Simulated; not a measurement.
## Electronic structure of In$_{2}$Ga$_{3}$P$_{5}$ in real space

```yaml
crystal:
  lattice:
    - [4.00912, 0.00000, 0.00000]
    - [0.00000, 4.00912, 0.00000]
    - [0.00000, 0.00000, 28.61234]
  atoms:
    - { symbol: In, position: [0.00000, 0.00000, 0.39846] }
    - { symbol: In, position: [0.50000, 0.50000, 0.89846] }
    - { symbol: In, position: [0.50000, 0.50000, 0.10154] }
    - { symbol: In, position: [0.00000, 0.00000, 0.60154] }
    - { symbol: Ga, position: [0.50000, 0.50000, 0.29697] }
    - { symbol: Ga, position: [0.00000, 0.00000, 0.79697] }
    - { symbol: Ga, position: [0.00000, 0.00000, 0.00000] }
    - { symbol: Ga, position: [0.50000, 0.50000, 0.50000] }
    - { symbol: Ga, position: [0.00000, 0.00000, 0.20303] }
    - { symbol: Ga, position: [0.50000, 0.50000, 0.70303] }
    - { symbol: P, position: [0.50000, 0.00000, 0.34345] }
    - { symbol: P, position: [0.00000, 0.50000, 0.84345] }
    - { symbol: P, position: [0.00000, 0.50000, 0.45346] }
    - { symbol: P, position: [0.50000, 0.00000, 0.95346] }
    - { symbol: P, position: [0.00000, 0.50000, 0.04654] }
    - { symbol: P, position: [0.50000, 0.00000, 0.54654] }
    - { symbol: P, position: [0.50000, 0.00000, 0.15655] }
    - { symbol: P, position: [0.00000, 0.50000, 0.65655] }
    - { symbol: P, position: [0.00000, 0.50000, 0.25000] }
    - { symbol: P, position: [0.50000, 0.00000, 0.75000] }
```

Space group I-4m2; a structure generated by program, which may or may not match a known phase.

The calculation used DFT PBE, scalar-relativistic, plane waves, PAW.

In a PAW calculation such maps are meaningful between the atoms, not at the nuclei.

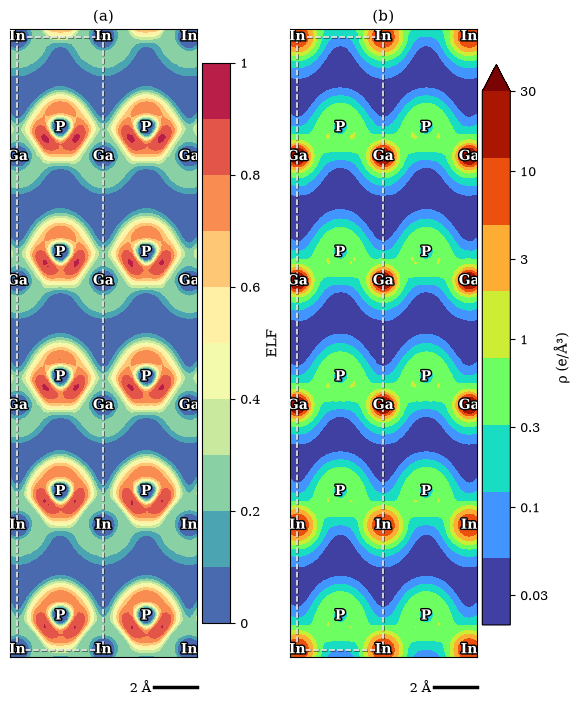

Figure 1. (a) electron localisation function; (b) valence charge density (pseudo) on the (100) plane of the conventional cell.

Question: What do the fields say about this system?

Answer: The section cuts through In, Ga and P sites. Ga–P (2.41 Å): ρ is about 0.51 e/Å³ halfway; the ELF peaks at about 0.90 in the valence shell of P, 0.9 Å from its nucleus, and is about 0.75 at the midpoint. In–P (2.55 Å): ρ at the midpoint is about 0.45 e/Å³; the ELF peaks at about 0.90 in the valence shell of P, 0.9 Å from its nucleus, and is about 0.55 at the midpoint. Between the atoms the lowest density in this plane is 0.009 e/Å³.

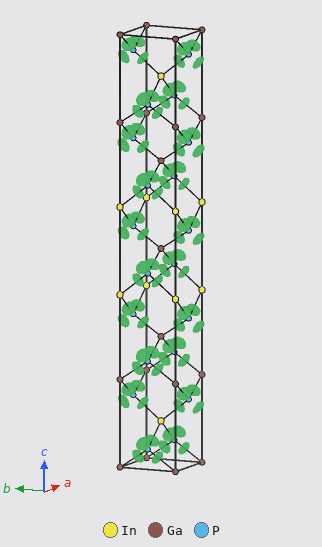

Figure 2. Isosurface of the ELF at 0.85 (green), seen at an oblique angle. Core shells and regions of very low density are left out. Sticks mark near contacts.

Question: What do the ELF domains correspond to?

Answer: The surface consists of 24 lobes of the valence shell of P pointing towards Ga (polar bonds) and 16 lobes of the valence shell of P pointing towards In (polar bonds), counted in one cell of 20 atoms. Regions shared between cells count once.

Question: Does the calculation make it a metal, or give it a gap?

Answer: It is gapped, with a Kohn–Sham gap of 0.89 eV on the k-point mesh, an upper bound to the gap of this method.

The PBE cell relaxation behind this (10 atoms in its input) took 1.9 min on 4 threads of Arm Neoverse V2, with a peak memory of 1.3 GiB. Command: `dft run input.yaml --threads 4 --pin off --max-ram 8192MiB --backend cpu --events-out ev --progress --plain --runs-dir out`. The host was shared, so the time is rough. The program was a development build.
